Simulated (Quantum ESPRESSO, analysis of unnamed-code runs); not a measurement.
# A hop of O in HfO2 (P2_1/c), charge +2 (Quantum ESPRESSO)

How high is the barrier when O changes place in HfO2 (P2_1/c)? The case: V_O hop (2.5 Å), charge +2, in a cell of 48 host atoms with 1 O taken out.

Program: Quantum ESPRESSO 7.5. Level of theory: Quantum ESPRESSO plane-wave DFT, PBEsol, GBRV 1.5 PBEsol potentials; nudged elastic band between two relaxed defect structures at fixed charge in a uniform background. Results are calculated unless marked as measured.

### Step 1. The starting structure

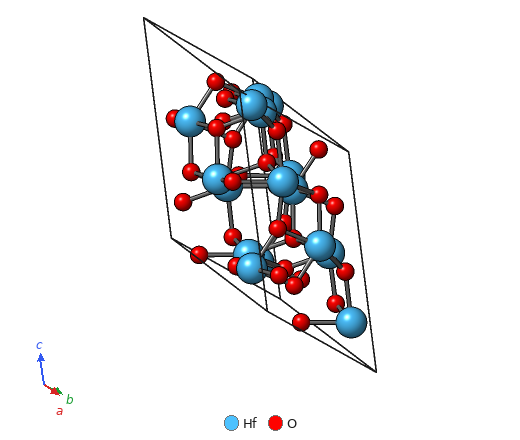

The cell as given, slightly off an axis (hafnium blue, oxygen red). Some periodic images of atoms are drawn too.

The cell holds 47 atoms: 16 Hf and 31 O. Its edges and angles: a = 9.411 Å, b = 8.427 Å, c = 9.411 Å, α = 110.9°, β = 113.5°, γ = 108.4°. It derives from HfO2 (space group P2_1/c). Nearest the centre at fractional (0.639, 0.629, 0.698): O43 at 1.23 Å, Hf8 at 1.71 Å, Hf10 at 1.71 Å, O22 at 2.53 Å, Hf3 at 2.63 Å, O20 at 2.64 Å, O37 at 2.69 Å, O24 at 2.85 Å. The cell carries charge +2.

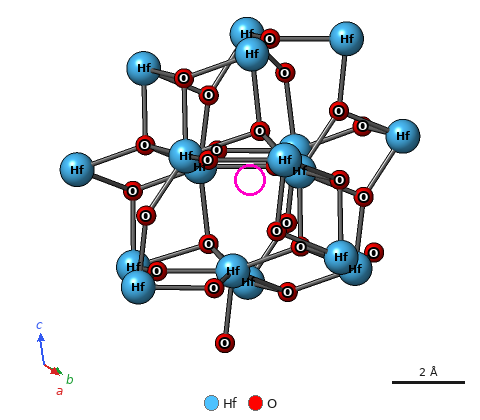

The atoms within 5 Å of the centre. A ring marks the middle of the ideal hop wherever no atom is near it.

The cell's shortest repeat is 8.4 Å.

### Step 2. Relaxation of the start point, charge +2

The ends come first: from an unrelaxed start the top is counted from too high an energy, and the barrier comes out too low. Small random displacements break the symmetry of the ideal sites, so that the defect can distort if it gains by it. The charge of +2 is set by the electron count, and a uniform background keeps the cell neutral.

Input file pw.in:

```
&CONTROL
  calculation = 'relax'
  prefix = 'pwscf'
  outdir = './tmp'
  pseudo_dir = './pseudo'
  tprnfor = .true.
  disk_io = 'low'
  nstep = 70
  forc_conv_thr = 0.0012
  etot_conv_thr = 0.0001
/
&SYSTEM
  ibrav = 0
  nat = 47
  ntyp = 2
  ecutwfc = 36
  ecutrho = 288
  nbnd = 192
  occupations = 'fixed'
  tot_charge = 2
  nosym = .true.
/
&ELECTRONS
  conv_thr = 5d-08
  electron_maxstep = 100
  mixing_beta = 0.5
/
&IONS
  ion_dynamics = 'bfgs'
/
ATOMIC_SPECIES
Hf   178.4900 hf_pbesol_v1.uspp.F.UPF
O     15.9990 o_pbesol_v1.2.uspp.F.UPF
CELL_PARAMETERS angstrom
  -5.9416700219    5.1632183080    5.1583953540
   4.2040263251   -5.1632183080    5.1655566081
   5.9416700219    5.1632183080   -5.1583953540
ATOMIC_POSITIONS crystal
Hf     0.0826846387    0.4926019833    0.8675515790
Hf     0.0826846387    0.9926019833    0.3675515790
Hf     0.5844084282    0.4915541547    0.3702292635
Hf     0.5855223344    0.9918887040    0.8672820142
Hf     0.3749495956    0.2573980167    0.8400826553
Hf     0.3749495956    0.7573980167    0.3400826553
Hf     0.8749495956    0.2573980167    0.3400826553
Hf     0.8727530569    0.7575715318    0.8368622624
Hf     0.4173153613    0.0073980167    0.1324484210
Hf     0.4176581380    0.5052157119    0.6294133870
Hf     0.9150641302    0.0032176899    0.6290412458
Hf     0.9173153613    0.5073980167    0.1324484210
Hf     0.1250504044    0.2426019833    0.1599173447
Hf     0.1250504044    0.7426019833    0.6599173447
Hf     0.6273286955    0.2431507350    0.6584294075
Hf     0.6250504044    0.7426019833    0.1599173447
O      0.3651648285    0.2144150034    0.5958071646
O      0.3615726824    0.7141022888    0.0938855746
O      0.8615726824    0.2141022888    0.0938855746
O      0.8628575047    0.7139120091    0.5972595581
O      0.3797832858    0.0358977112    0.8974703936
O      0.3780980652    0.5327712991    0.3935088151
O      0.8797832858    0.0358977112    0.3974703936
O      0.8780389939    0.5318234312    0.8968180592
O      0.1409367707    0.2880637681    0.4053501790
O      0.1360402806    0.7868211000    0.9071814300
O      0.6384273176    0.2858977112    0.9061144254
O      0.6398293830    0.7831765220    0.4062524982
O      0.1202167142    0.4641022888    0.1025296064
O      0.1202167142    0.9641022888    0.6025296064
O      0.6214887563    0.9624654880    0.1047972759
O      0.3407351147    0.2095474814    0.2102702533
O      0.3375320021    0.7008740207    0.7057614505
O      0.8393410070    0.2053133674    0.7074563250
O      0.8393410070    0.7053133674    0.2074563250
O      0.5021429576    0.0446866326    0.3840276395
O      0.5040594990    0.5471692818    0.8830046995
O      0.9993543562    0.0457787575    0.8827297415
O      1.0021429576    0.5446866326    0.3840276395
O      0.1606589930    0.2946866326    0.7925436750
O      0.1606589930    0.7946866326    0.2925436750
O      0.6597002024    0.2926785333    0.2886661453
O      0.6597530557    0.7904402322    0.7909110184
O     -0.0021429576    0.4553133674    0.6159723605
O     -0.0025639609    0.9576501063    0.1142311242
O      0.4978570424    0.4553133674    0.1159723605
O      0.4981002126    0.9575238890    0.6141052068
K_POINTS gamma
```

Launch:

```
> OMP_NUM_THREADS=1 mpirun -n 4 pw.x -in pw.in > pw.out
```

Output:

```text
[shortened: banners, details of potentials and solvers, and blank lines are left out]
     gamma-point specific algorithms are used
     one sub-group per band group will be used
     scalapack distributed-memory algorithm (size of sub-group:  2*  2 procs)
     bravais-lattice index     =            0
     lattice parameter (alat)  =      17.7847  a.u.
     unit-cell volume          =    3650.0307 (a.u.)^3
     number of atoms/cell      =           47
     number of atomic types    =            2
     number of electrons       =       376.00
     number of Kohn-Sham states=          192
     kinetic-energy cutoff     =      36.0000  Ry
     charge density cutoff     =     288.0000  Ry
     scf convergence threshold =      5.0E-08
     mixing beta               =       0.5000
     number of iterations used =            8  plain     mixing
     energy convergence thresh.=      1.0E-04
     force convergence thresh. =      1.2E-03
     Exchange-correlation= SLA  PW   PSX  PSC
                           (   1   4  10   8   0   0   0)
     nstep                     =           70
     crystal axes: (cart. coord. in units of alat)
               a(1) = (  -0.631338   0.548623   0.548110 )
               a(2) = (   0.446703  -0.548623   0.548871 )
               a(3) = (   0.631338   0.548623  -0.548110 )
     PseudoPot. # 1 for Hf read from file:
     hf_pbesol_v1.uspp.F.UPF
     Pseudo is Ultrasoft + core correction, Zval = 12.0
[...]
PseudoPot. # 2 for O  read from file:
     o_pbesol_v1.2.uspp.F.UPF
     Pseudo is Ultrasoft + core correction, Zval =  6.0
[...]
atomic species   valence    mass     pseudopotential
     Hf               12.00   178.49000     Hf( 1.00)
     O                 6.00    15.99900     O ( 1.00)
     No symmetry found
     site n.     atom                  positions (alat units)
         1        Hf     tau(   1) = (   0.7155632   0.2510686  -0.1598186  )
         2        Hf     tau(   2) = (   0.6232457  -0.2975543   0.3886723  )
         3        Hf     tau(   3) = (   0.0843593   0.2540582   0.3871939  )
         4        Hf     tau(   4) = (   0.6209653   0.2528689   0.3899839  )
         5        Hf     tau(   5) = (   0.4086367   0.5253801  -0.1136659  )
         6        Hf     tau(   6) = (   0.3163192  -0.0232428   0.4348250  )
         7        Hf     tau(   7) = (  -0.2227014   0.5253801   0.4344446  )
         8        Hf     tau(   8) = (   0.3157503   0.5223131   0.4354815  )
[...]
number of k points=     1
                       cart. coord. in units 2pi/alat
        k(    1) = (   0.0000000   0.0000000   0.0000000), wk =   2.0000000
     Dense  grid:   150556 G-vectors     FFT dimensions: ( 100,  90, 100)
     Smooth grid:    53237 G-vectors     FFT dimensions: (  72,  64,  72)
     Check: negative core charge=   -0.000005
     starting charge     345.9999, renormalised to     376.0000
     Self-consistent Calculation
     iteration #  1     ecut=    36.00 Ry     beta= 0.50
     total energy              =   -3542.56532220 Ry
     estimated scf accuracy    <      15.53713838 Ry
     iteration #  2     ecut=    36.00 Ry     beta= 0.50
     total energy              =   -3544.21536060 Ry
     estimated scf accuracy    <       3.92951506 Ry
     iteration #  3     ecut=    36.00 Ry     beta= 0.50
     total energy              =   -3544.87142480 Ry
     estimated scf accuracy    <       1.30604072 Ry
[...]
estimated scf accuracy    <       0.00002577 Ry
[... 230 further cycles ...]
     iteration #  6     ecut=    36.00 Ry     beta= 0.50
     total energy              =   -3545.29960145 Ry
     estimated scf accuracy    <          8.5E-09 Ry
     iteration #  7     ecut=    36.00 Ry     beta= 0.50
     total energy              =   -3545.29960145 Ry
     estimated scf accuracy    <          2.3E-09 Ry
     iteration #  8     ecut=    36.00 Ry     beta= 0.50
     End of self-consistent calculation
          k = 0.0000 0.0000 0.0000 (  6643 PWs)   bands (ev):
   -49.5065 -49.3247 -49.3202 -49.3150 -49.3037 -49.3020 -49.2936 -49.2834
   -49.2559 -49.2364 -49.2292 -49.2265 -49.2140 -49.1632 -49.1554 -49.1473
   -18.5433 -18.5281 -18.4361 -18.4242 -18.3853 -18.3702 -18.3472 -18.3312
   -18.3260 -18.3134 -18.2834 -18.2759 -18.2714 -18.2524 -18.2446 -18.2187
   -18.2053 -18.1889 -18.1852 -18.1693 -18.1558 -18.1309 -18.1208 -18.1098
   -18.0910 -18.0797 -18.0499 -18.0437 -18.0321 -18.0071 -17.9941 -17.9893
   -17.9750 -17.9560 -17.9484 -17.9368 -17.9223 -17.9212 -17.9123 -17.8983
   -17.8899 -17.8750 -17.8670 -17.8614 -17.8493 -17.8412 -17.8194 -17.7907
[...]
highest occupied, lowest unoccupied level (ev):    10.9135   14.0466
!    total energy              =   -3545.29960145 Ry
     estimated scf accuracy    <          1.1E-10 Ry
     The total energy is the sum of the following terms:
     one-electron contribution =    -573.37874881 Ry
     hartree contribution      =     502.46779865 Ry
     xc contribution           =   -1430.00554345 Ry
     ewald contribution        =   -2044.38310783 Ry
     convergence has been achieved in   8 iterations
     Forces acting on atoms (cartesian axes, Ry/au):
     atom    1 type  1   force =     0.00073143    0.00004039    0.00050614
     atom    2 type  1   force =     0.00002874   -0.00016011    0.00005075
     atom    3 type  1   force =    -0.00008375   -0.00059260   -0.00041904
     atom    4 type  1   force =    -0.00021631    0.00036556    0.00067512
     atom    5 type  1   force =    -0.00000907    0.00013598   -0.00072495
     atom    6 type  1   force =     0.00007141    0.00031260   -0.00032068
     atom    7 type  1   force =     0.00013065    0.00035440    0.00065829
     atom    8 type  1   force =     0.00006116   -0.00044709   -0.00020120
[...]
Total force =     0.005338     Total SCF correction =     0.000021
     Energy error            =      7.2E-05 Ry
     Gradient error          =      1.4E-03 Ry/Bohr
     number of scf cycles    =  29
     number of bfgs steps    =  28
     energy             old  =   -3545.2995292703 Ry
     energy             new  =   -3545.2996014493 Ry
     CASE: energy            _new < energy            _old
     new trust radius        =       0.0071017534 bohr
     new conv_thr            =       0.0000000005 Ry
ATOMIC_POSITIONS (crystal)
Hf               0.0808218487        0.4885613201        0.8626283912
Hf               0.0854839232        0.9951307567        0.3707850511
Hf               0.5808369459        0.4911593624        0.3496486712
Hf               0.5857939681        0.9935859338        0.8729557915
Hf               0.3756728701        0.2577705128        0.8362807247
Hf               0.3720542026        0.7521450589        0.3348451370
Hf               0.8740557167        0.2580053963        0.3424051470
Hf               0.8948975778        0.7798046540        0.8612065578
[...]
Check: negative core charge=   -0.000004
     Self-consistent Calculation
     iteration #  1     ecut=    36.00 Ry     beta= 0.50
     total energy              =   -3545.29963352 Ry
     estimated scf accuracy    <       0.00005216 Ry
     iteration #  2     ecut=    36.00 Ry     beta= 0.50
     total energy              =   -3545.29963909 Ry
     estimated scf accuracy    <       0.00000751 Ry
     iteration #  3     ecut=    36.00 Ry     beta= 0.50
     total energy              =   -3545.29964042 Ry
     estimated scf accuracy    <       0.00000129 Ry
[...]
estimated scf accuracy    <       0.00000011 Ry
     iteration #  5     ecut=    36.00 Ry     beta= 0.50
     total energy              =   -3545.29964062 Ry
     estimated scf accuracy    <       0.00000003 Ry
     iteration #  6     ecut=    36.00 Ry     beta= 0.50
     total energy              =   -3545.29964063 Ry
     estimated scf accuracy    <          2.9E-09 Ry
     iteration #  7     ecut=    36.00 Ry     beta= 0.50
     End of self-consistent calculation
          k = 0.0000 0.0000 0.0000 (  6643 PWs)   bands (ev):
   -49.5083 -49.3228 -49.3192 -49.3136 -49.3059 -49.3025 -49.2948 -49.2840
   -49.2567 -49.2354 -49.2274 -49.2241 -49.2132 -49.1612 -49.1565 -49.1453
   -18.5432 -18.5283 -18.4359 -18.4238 -18.3852 -18.3700 -18.3465 -18.3308
   -18.3255 -18.3133 -18.2830 -18.2754 -18.2710 -18.2520 -18.2440 -18.2187
   -18.2049 -18.1889 -18.1848 -18.1691 -18.1556 -18.1306 -18.1203 -18.1093
   -18.0910 -18.0789 -18.0498 -18.0428 -18.0319 -18.0069 -17.9940 -17.9895
   -17.9748 -17.9560 -17.9479 -17.9363 -17.9211 -17.9208 -17.9121 -17.8979
   -17.8895 -17.8755 -17.8665 -17.8606 -17.8491 -17.8401 -17.8185 -17.7900
[...]
highest occupied, lowest unoccupied level (ev):    10.9138   14.0477
!    total energy              =   -3545.29964063 Ry
     estimated scf accuracy    <          4.8E-10 Ry
     The total energy is the sum of the following terms:
     one-electron contribution =    -573.36298123 Ry
     hartree contribution      =     502.46327961 Ry
     xc contribution           =   -1430.00650557 Ry
     ewald contribution        =   -2044.39343344 Ry
     convergence has been achieved in   7 iterations
     Forces acting on atoms (cartesian axes, Ry/au):
     atom    1 type  1   force =     0.00029524    0.00016281    0.00081553
     atom    2 type  1   force =    -0.00032582   -0.00031545   -0.00009470
     atom    3 type  1   force =     0.00012014   -0.00032511   -0.00030367
     atom    4 type  1   force =    -0.00006699    0.00010613    0.00033129
     atom    5 type  1   force =     0.00009257    0.00001007   -0.00056106
     atom    6 type  1   force =     0.00003661    0.00012592   -0.00013451
     atom    7 type  1   force =     0.00006061    0.00018207   -0.00005694
     atom    8 type  1   force =     0.00018236   -0.00039752    0.00041180
[...]
Total force =     0.004014     Total SCF correction =     0.000069
     Energy error            =      3.9E-05 Ry
     Gradient error          =      8.6E-04 Ry/Bohr
     bfgs converged in  30 scf cycles and  29 bfgs steps
     (criteria: energy <  1.0E-04 Ry, force <  1.2E-03 Ry/Bohr)
     End of BFGS Geometry Optimization
     Final energy             =   -3545.2996406254 Ry
Begin final coordinates
ATOMIC_POSITIONS (crystal)
Hf               0.0808218487        0.4885613201        0.8626283912
Hf               0.0854839232        0.9951307567        0.3707850511
Hf               0.5808369459        0.4911593624        0.3496486712
Hf               0.5857939681        0.9935859338        0.8729557915
Hf               0.3756728701        0.2577705128        0.8362807247
Hf               0.3720542026        0.7521450589        0.3348451370
Hf               0.8740557167        0.2580053963        0.3424051470
Hf               0.8948975778        0.7798046540        0.8612065578
[...]
End final coordinates
   JOB DONE.
```

Run time: 10 min. Hardware: 4 MPI ranks of Arm Neoverse V1, shared host; peak memory 1.4 GiB; 41 min of CPU time.

Step by step (22 of 30):

```tsv
step	energy less that of the first step (eV)
0	0.0000
1	-1.6939
3	-2.5423
4	-2.6758
6	-2.7473
7	-2.7627
8	-2.7765
10	-2.7942
11	-2.8003
12	-2.8055
14	-2.8146
15	-2.8193
17	-2.8290
18	-2.8338
19	-2.8382
21	-2.8460
22	-2.8496
23	-2.8530
25	-2.8585
26	-2.8607
28	-2.8632
29	-2.8638
```

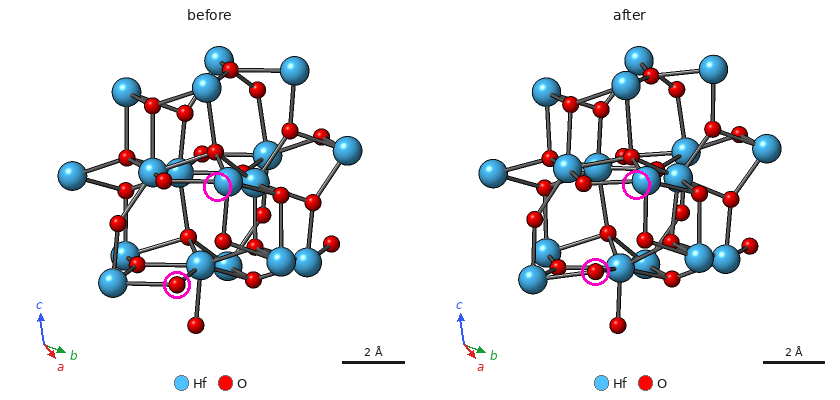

Before and after: the atoms that start within 5 Å of the centre. O42, which moves most, is ringed if it is among them. A ring with no atom in it marks the middle of the ideal hop.

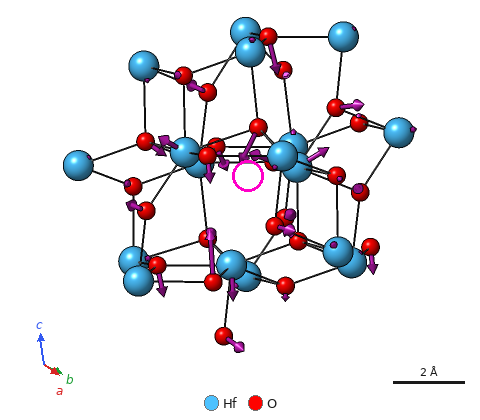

Displacements in the relaxation near the centre, exaggerated; the longest in the cell stands for 0.34 Å. A ring marks the middle of the ideal hop wherever no atom is near it.

The atoms that moved most (Å):

```tsv
atom	dx	dy	dz	length
O42	0.204	0.219	-0.169	0.343
O24	-0.111	-0.266	-0.005	0.289
O47	-0.139	0.221	0.033	0.263
O35	-0.104	-0.163	0.157	0.249
O39	0.119	-0.173	-0.131	0.247
O46	-0.145	0.123	0.157	0.247
O45	-0.042	0.192	0.150	0.247
O37	0.119	-0.144	-0.147	0.238
```

Neighbours of O43 at the end:

```tsv
atom	distance (Å)
Hf8	2.010
Hf10	2.046
Hf4	2.239
O33	2.638
O37	2.702
O22	2.807
O47	2.808
O38	2.828
```

Numbers from this step:

```
highest filled level                                                                              : 10.91 eV
lowest empty level                                                                                : 14.05 eV
r.m.s. move of the farther half of the atoms                                                      : 0.1251 Å
largest move from the ideal geometry of this structure, a common shift of the far atoms taken out : 0.3047 Å
```

The relaxation gained 2.864 eV and ended with a largest force component of 0.022 eV/Å.

[end of part 1 of 3]

[Logs are printed without paths, hosts, clocks, repeated set-up lines and the standing remarks that a program may print on its own settings, such as how far it seeks lower states.]

[Hosts, paths, dates, database ids (printed as entryN), source tags and the programs' standing remarks are cut or masked in the printed files.]
